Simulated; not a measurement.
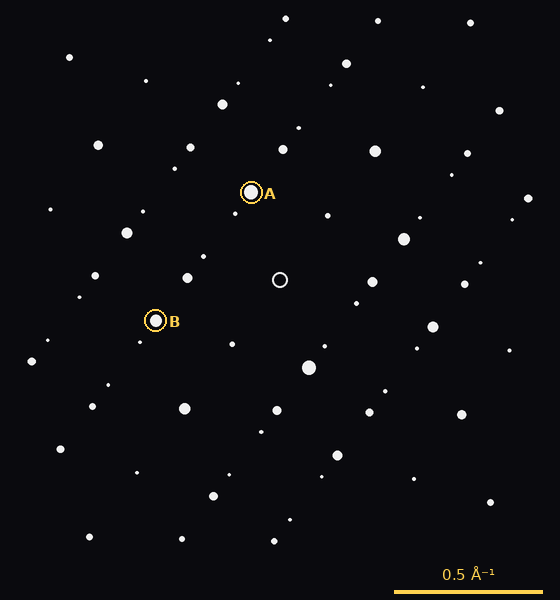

Computed electron diffraction pattern, 80 kV, single scattering only, B = 0.8 Å². Two individuals of a reflection twin are superposed (a geometric construction: whether this twin forms is not tested; the second individual is smaller and so fainter). Crystal: CeTe, space group Fm-3m (No. 225), a = 6.404 Å, zone axis [110]. Structure: the input geometry of an electronic-structure calculation (not necessarily at equilibrium).

In the first individual spot A is 0 0 -2 and spot B is -2 2 0.

Question: On which plane is the crystal twinned?

Answer: (1-1-1). The spot positions of the combined pattern are mirror-symmetric about the row through 2 -2 -2 (d = 1.849 Å), which both individuals share, while a single individual has only symmetry 2mm without that mirror line. Friedel's law adds the mirror line at right angles, so a twin on (1-12) would give the same picture; the more widely spaced plane was used.

Question: Which other reflections coincide?

Answer: Off the common row, 2 -2 4, 1 -1 5, 3 -3 3 and their kin fall on spots of the second individual; about 23 % of the first individual's visible spots are shared.

Time and hardware: the PBEsol single point behind this (2 atoms in its input) took 2.5 min of wall time on 4 threads (processor not recorded). Command: `dft run input.yaml --threads 4 --pin off --max-ram 8192MiB --backend cpu --events-out ev --progress --plain --runs-dir out`. The program was a development build.
